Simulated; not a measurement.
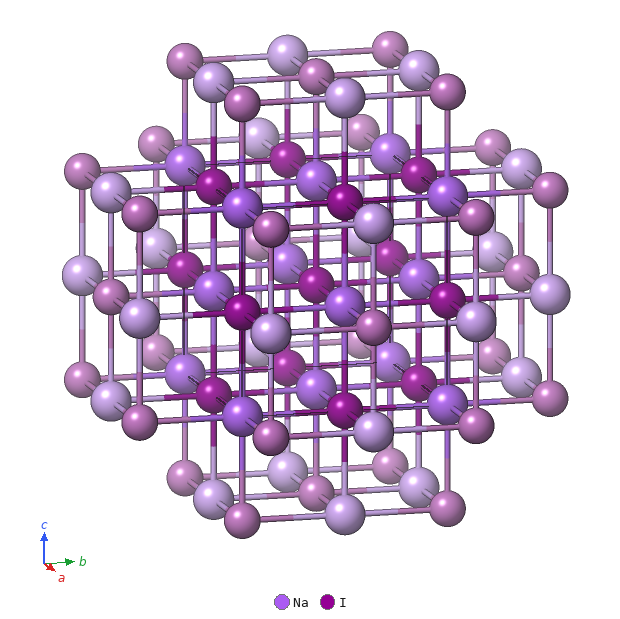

Shown here is a ball-and-stick view of the crystal, taken slightly off an axis. Thin lines show the conventional unit cell, with boundary atoms drawn in all their periodic places. Periodic images bonded to atoms of the box are shown as well, in fainter colours.

NaI, rock salt (NaCl type), space group Fm-3m (No. 225), a = 6.718 Å, b = 6.718 Å, c = 6.718 Å, α = 90.00°, β = 90.00°, γ = 90.00°. The cell started as a structure type filled with these elements by a generator (whether the compound takes this form wasn't checked). The cell was then strained or its atoms displaced on purpose. It went into a calculation with the program.

This one geometry was computed with an electronic-structure code (DFT, plane waves, PAW) at three levels of theory: PBE, r2SCAN and HSE06. It was relaxed with r2SCAN and then strained.

> How does the band gap change with the level of theory?

PBE: a gap of 3.37 eV, direct; r2SCAN: a gap of 4.12 eV, direct; HSE06: a gap of 4.38 eV, direct.

> Collect the results in a table.

| level | cutoff (eV) | k-mesh of the run's cell | gap (eV) | pressure (GPa) |
| --- | --- | --- | --- | --- |
| PBE | 420 | 8×8×8 | 3.37 | -1.1 |
| r2SCAN | 500 | 8×8×8 | 4.12 | -1.5 |
| HSE06 | 420 | 6×6×6 | 4.38 | -1.3 |

Gaps are taken on the k-mesh or band path of each run.

Wall time of the runs with 2 atoms in the input: PBE single point, 1.6 s; r2SCAN single point, 3.6 s; HSE06 single point, 91 s. They ran on 4 threads of AMD EPYC (Zen 3). Launch command: `dft run input.yaml --threads 4 --pin off --max-ram 4608MiB --backend cpu --events-out ev --progress --plain --runs-dir out`. This isn't a like-for-like benchmark. The hosts were shared, so the times are rough. The program was a development build.
